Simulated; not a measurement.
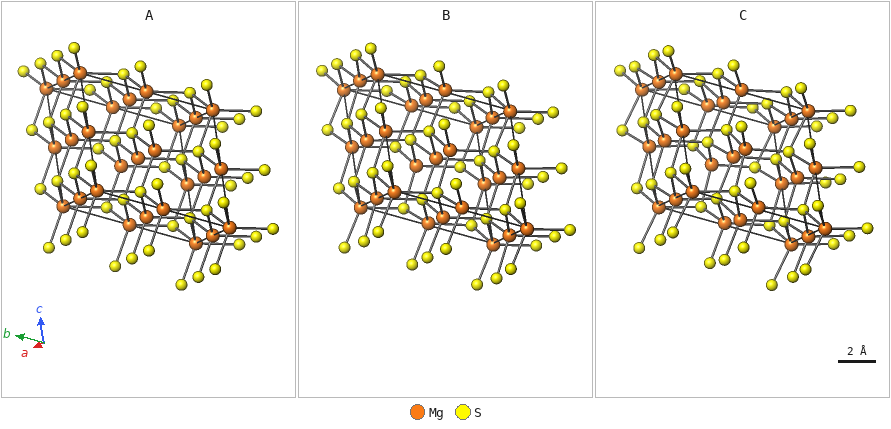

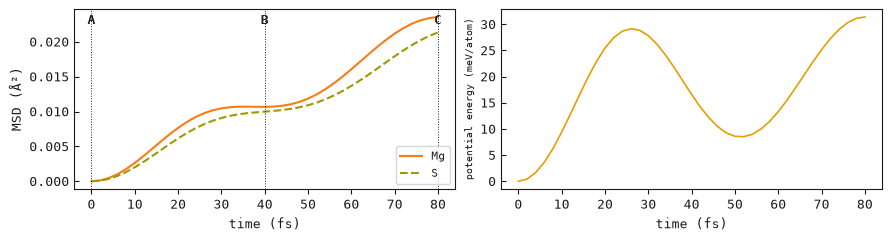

Molecular dynamics of a 16-atom cell of MgS (built on the zincblende type), 80 fs long. Frames (A at 0 fs, B at 40 fs, C at 80 fs) and the history of the run. Style: ball-and-stick. Shown: the reduced simulation cell, from a free direction. Bonds to atoms that aren't drawn are left out. Lengths and directions refer to the drawn axes.

Computed with DFT, PBEsol, plane waves, PAW. Set-up: plane-wave cutoff 420 eV; k-point mesh 2 × 2 × 2; Fermi-Dirac smearing 0.026 eV; constant energy (NVE); velocities drawn for 300 K; time step 2 fs.

### What happens in this trajectory?

Root-mean-square distances from the starting positions over the second half, with the common drift of all atoms taken out: Mg 0.13 Å, S 0.12 Å. The run lasts only 80 fs, too short to tell vibration from diffusion. Over the second half the temperature averages 153 K (spread ±66 K). The first frame carries almost no forces, so kinetic energy first flows into potential energy: the temperature drops from 300 to 60 K within 26 fs, and without a thermostat its mean stays below the start. The potential energy still changes at the end, so equilibrium isn't shown. The potential energy in the second half lies on average 17.8 meV per atom above the first frame.

Timing: the PBEsol dynamics run behind this (16 atoms in its input) needed 2.4 min of wall time on 4 threads (processor not recorded). The command was `dft run input.yaml --threads 4 --pin off --max-ram 3686MiB --backend cpu --events-out ev --progress --plain --runs-dir out`. The program was a development build.
